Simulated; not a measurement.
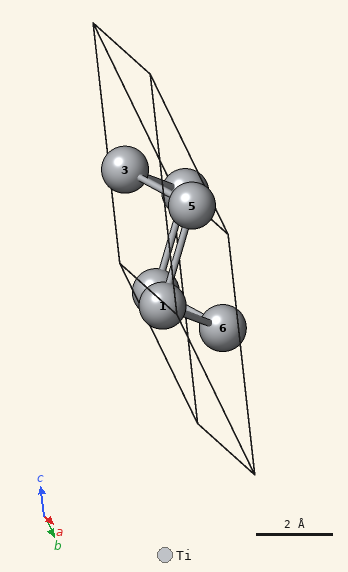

Crystalline Ti (built on the S_148 type), before the relaxation. Style: ball-and-stick. Shown: the cell of the calculation, slightly off an axis.

Case: S type (R-3, No. 148).

The calculation used DFT PBE, scalar-relativistic, plane waves, PAW.

The input:
```yaml
crystal:
  lattice:
    - [5.6811064544, 3.2799883407, 0.9906052139]
    - [-5.6811064544, 3.2799883407, 0.9906052139]
    - [0.0, -6.5599766815, 0.9906052139]
  atoms:
    - { symbol: Ti, position: [0.4852496492, 0.2191087044, 0.0734803042] }
    - { symbol: Ti, position: [0.0734803042, 0.4852496492, 0.2191087044] }
    - { symbol: Ti, position: [0.2191087044, 0.0734803042, 0.4852496492] }
    - { symbol: Ti, position: [0.5147503508, 0.7808912956, 0.9265196958] }
    - { symbol: Ti, position: [0.9265196958, 0.5147503508, 0.7808912956] }
    - { symbol: Ti, position: [0.7808912956, 0.9265196958, 0.5147503508] }
basis:
  ecutwfc: 420
kpoints:
  mp_grid: { grid: [15, 15, 15] }
hamiltonian:
  xc: pbe
scf:
  occupations: { method: gaussian, width: 0.1 }
output:
  forces: true
  stress: true
  eigenvalues: true
relax:
  adjacent_minimum: "off"
  f_tol: 0.01
  max_steps: 80
  cell: { stress_tol: 0.05 }
```

### Where does the relaxation end?

The largest moves relative to the cell, 0.008 Å, are those of Ti1, Ti2, Ti3, Ti4, Ti5 and Ti6. Ti2 goes along [−1 −1 0]. The drawn cell changes as follows: a = b = c 6.634 → 6.618 Å (−0.2 %); the volume changes by −0.1 %. Some distances before and after: Ti1–Ti1 2.972 → 2.985 Å, Ti1–Ti2 2.782 → 2.774 Å, Ti1–Ti4 2.740 → 2.746 Å, Ti1–Ti5 2.829 → 2.824 Å. The space group stays R-3 (No. 148). The energy falls by 1.1 meV per cell of the calculation in 3 accepted moves (4 points after the start). The largest force component goes from 0.021 to 0.0017 eV/Å. Pressure: 0.00 GPa at the start and 0.00 GPa at the end. At 1 point the geometry stayed and the basis and grid were re-selected for the new cell (energy shift of less than 0.05 meV per cell of the calculation at most each time). The run took about 12 core-minutes on a shared host.

Final geometry:

```
CELL_PARAMETERS angstrom
5.66614 3.27135 0.99502
-5.66614 3.27135 0.99502
0.00000 -6.54270 0.99502
ATOMIC_POSITIONS crystal
Ti 0.48411 0.21912 0.07234
Ti 0.07234 0.48411 0.21912
Ti 0.21912 0.07234 0.48411
Ti 0.51589 0.78088 0.92766
Ti 0.92766 0.51589 0.78088
Ti 0.78088 0.92766 0.51589
```
